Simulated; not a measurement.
Sc (Fm-3m, No. 225): the geometry given to an electronic-structure calculation, possibly off equilibrium; the starting structure was generated, so it need not be a known form of this composition.

```cif
data_structure
_symmetry_space_group_name_H-M 'Fm-3m'
_symmetry_Int_Tables_number 225
_cell_length_a 4.6742
_cell_length_b 4.6742
_cell_length_c 4.6742
_cell_angle_alpha 90.000
_cell_angle_beta 90.000
_cell_angle_gamma 90.000
_cell_volume 102.12
loop_
_atom_site_label
_atom_site_type_symbol
_atom_site_symmetry_multiplicity
_atom_site_Wyckoff_symbol
_atom_site_fract_x
_atom_site_fract_y
_atom_site_fract_z
_atom_site_occupancy
Sc1 Sc 4 a 0.00000 0.00000 0.00000 1
```

> What will a dark-field STEM-like image along [221] show? The image is simulated as a sum over atoms of Z^1.7, blurred by a 0.63 Å probe (no channelling). The display is stretched by a gamma of 0.65; percentages refer to the linear signal. Shot noise was added.

The columns repeat on a centred rectangular net of 1.10 × 3.31 Å (plane group c2mm). All columns are alike (Sc). The shortest distance between visible columns is 1.10 Å in projection. Along the beam the structure repeats every 14.02 Å (by the cell; the image doesn't show it).

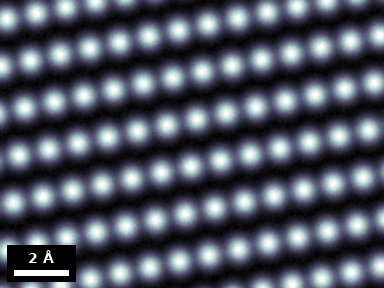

The simulated image.

Time and hardware: the calculation behind this took 1.3 s of wall time on 2 threads of Intel Xeon 6975P-C (Granite Rapids). The command was `dft run input.yaml --threads 2 --pin off --max-ram 5120MiB --backend cpu --events-out ev --progress --plain --runs-dir out`. The host was shared, so the time is rough. The program was a development build.
